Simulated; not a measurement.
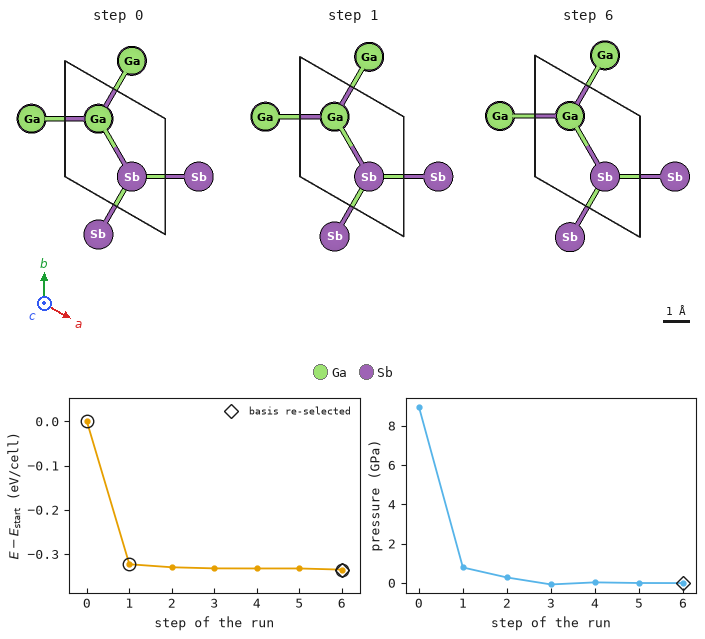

Frames of a relaxation of crystalline GaSb (built on the h-MgO (five-fold) type), marked on the history of the run. Style: ball-and-stick. Shown: the cell of the calculation, along the c axis.

Method: DFT, PBEsol, plane waves, PAW.

The input:
```yaml
crystal:
  lattice:
    - [4.479205394, 0.0, 0.0]
    - [-2.239602697, 3.87910566, 0.0]
    - [0.0, 0.0, 5.5987092]
  atoms:
    - { symbol: Ga, position: [0.3333333333, 0.6666666667, 0.25] }
    - { symbol: Ga, position: [0.6666666667, 0.3333333333, 0.75] }
    - { symbol: Sb, position: [0.6666666667, 0.3333333333, 0.25] }
    - { symbol: Sb, position: [0.3333333333, 0.6666666667, 0.75] }
kpoints:
  mp_grid: { grid: [6, 6, 4] }
hamiltonian:
  xc: pbesol
scf:
  occupations: { method: fermi_dirac, width: 0.03 }
relax:
  f_tol: 0.01
  cell: {}
  max_steps: 120
```

Command:
```bash
dft run input.yaml --threads 2 --pin off --max-ram 2211MiB --backend cpu --events-out ev --progress --plain --runs-dir out
```

Describe the path.

Answer. Over 5 accepted moves (6 points after the start) the energy falls by 0.335 eV per cell of the calculation. All forces vanish by symmetry, so only the cell relaxes. The pressure goes from 8.97 to 0.00 GPa. The SCF was repeated once at an unchanged geometry on a basis and grid sized afresh for the cell, which shifted the energy by 2.6 meV per cell of the calculation at most. The atoms keep their places relative to the cell (all moves are under 0.005 Å). Cell: a = b 4.479 → 4.689 Å (+4.7 %), c 5.599 → 5.836 Å (+4.2 %). Volume +14.2 %. Some distances before and after: Ga1–Sb3 2.586 → 2.707 Å, Ga1–Sb4 2.799 → 2.918 Å. The space group stays P6_3/mmc (No. 194). Energy changes below include the shifts from bases selected anew. From step 0 to 1: volume +12.2 %, energy −0.323 eV per cell of the calculation. From step 1 to 6: volume +1.8 %, energy −12.1 meV per cell of the calculation.

| step | E − E(0), meV/atom | pressure, GPa | volume, Å³/atom | note |
| --- | --- | --- | --- | --- |
| 0 | 0.00 | 8.97 | 24.320 |  |
| 1 | -80.69 | 0.79 | 27.289 |  |
| 2 | -82.40 | 0.28 | 27.602 |  |
| 3 | -83.03 | -0.07 | 27.820 |  |
| 4 | -83.07 | 0.03 | 27.763 |  |
| 5 | -83.07 | 0.00 | 27.781 |  |
| 6 | -83.73 | 0.00 | 27.781 | same geometry, new basis |

Timing: the PBEsol relaxation behind this (4 atoms in its input) needed 4.3 s of wall time on 2 threads of AMD EPYC 9R45 (Zen 5), with a peak memory of 0.48 GiB. The host was shared, so the time is rough. The program was a development build.
